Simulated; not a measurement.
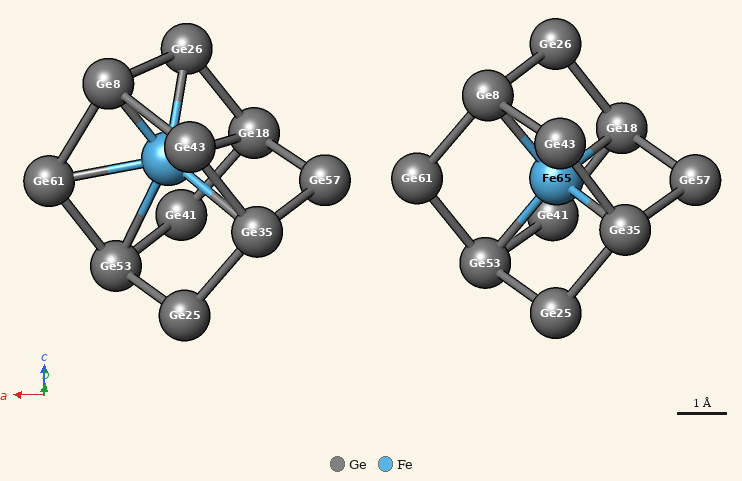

Two geometries of a defect cell of composition Ge64Fe (cell charge +2), drawn at one scale. One is the start of a relaxation, the other its converged end. The picture is a ball-and-stick view of the atoms within 4.2 Å of the atom that moves most (axes of the cell of the calculation (origin shifted)), seen from a free direction.

Method: DFT, PBEsol, PAW, plane waves. Set-up: plane-wave cutoff 420 eV; k-point mesh 1 × 1 × 1; mesh shifted by (0.25, 0.25, 0.25); no spin polarisation; atoms relaxed in a fixed cell; force threshold 0.03 eV/Å; at most 80 steps.

**Which of the two is the end point?**

The left one is the relaxed one. After 10 geometry steps the energy has fallen by 0.544 eV per cell of the calculation. Largest force component: 0.79 eV/Å at the start, 0.0053 eV/Å at the end. The largest move is that of Fe65, 0.59 Å along [1 1 1]. Largest moves by element: Fe 0.59 Å, Ge 0.33 Å. The cell stays as it was. Near-neighbour distances that change, for instance: Ge61–Fe65 2.859 → 2.495 Å, Ge26–Fe65 2.827 → 2.488 Å, Ge43–Fe65 2.809 → 2.493 Å, Ge18–Fe65 2.440 → 2.741 Å. Bond angles that change, for instance: Ge18–Fe65–Ge35 111.9° → 93.7°, Ge18–Fe65–Ge53 108.9° → 93.6°, Ge35–Fe65–Ge53 108.2° → 93.3°. The run took 21 s on 1 × NVIDIA GB300 Max-Q with 8 threads of Arm Neoverse-V2, peak memory 2.2 GiB.

Limits of the set-up: an element that often carries a moment was run without spin polarisation; the cell is charged, on a uniform background, and energies carry no finite-size correction.
